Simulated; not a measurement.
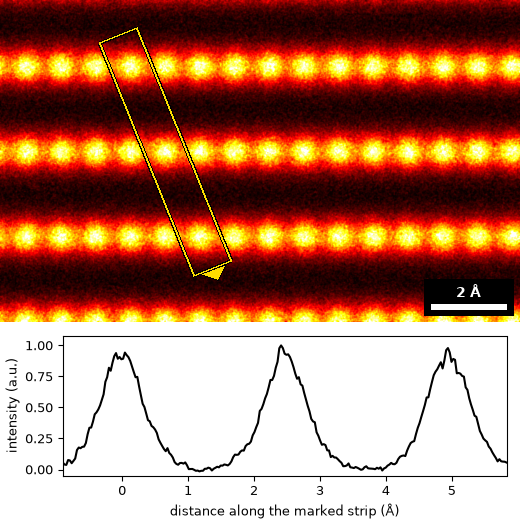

iDPC-like image of Au (Im-3m, No. 229) along [211]. Simulated as the projected potential of neutral atoms (B = 0.5 Å²) blurred by a 0.50 Å probe, the thin-sample limit of integrated differential phase contrast. Shot noise was added. Atomic positions: the input geometry of a calculation; the starting structure was generated, so it need not be a known form of this composition.

```cif
data_structure
_symmetry_space_group_name_H-M 'Im-3m'
_symmetry_Int_Tables_number 229
_cell_length_a 3.2383
_cell_length_b 3.2383
_cell_length_c 3.2383
_cell_angle_alpha 90.000
_cell_angle_beta 90.000
_cell_angle_gamma 90.000
_cell_volume 33.96
loop_
_atom_site_label
_atom_site_type_symbol
_atom_site_symmetry_multiplicity
_atom_site_Wyckoff_symbol
_atom_site_fract_x
_atom_site_fract_y
_atom_site_fract_z
_atom_site_occupancy
Au1 Au 2 a 0.00000 0.00000 0.00000 1
```

The curve is the intensity along the marked strip, in the direction of its arrowhead, with zero distance at the first column. Brightness is counted from the darkest point of the image.

**List the columns that the line crosses, with their positions.**

```json
{"position (Å)": "0.0", "atoms per repeat along the beam": "1 Au", "height (% of the highest)": "100"}
{"position (Å)": "2.5", "atoms per repeat along the beam": "1 Au", "height (% of the highest)": "100"}
{"position (Å)": "4.9", "atoms per repeat along the beam": "1 Au", "height (% of the highest)": "100"}
```

The PBE single point behind this took 0.38 s on 4 threads (processor not recorded). The program was a development build.
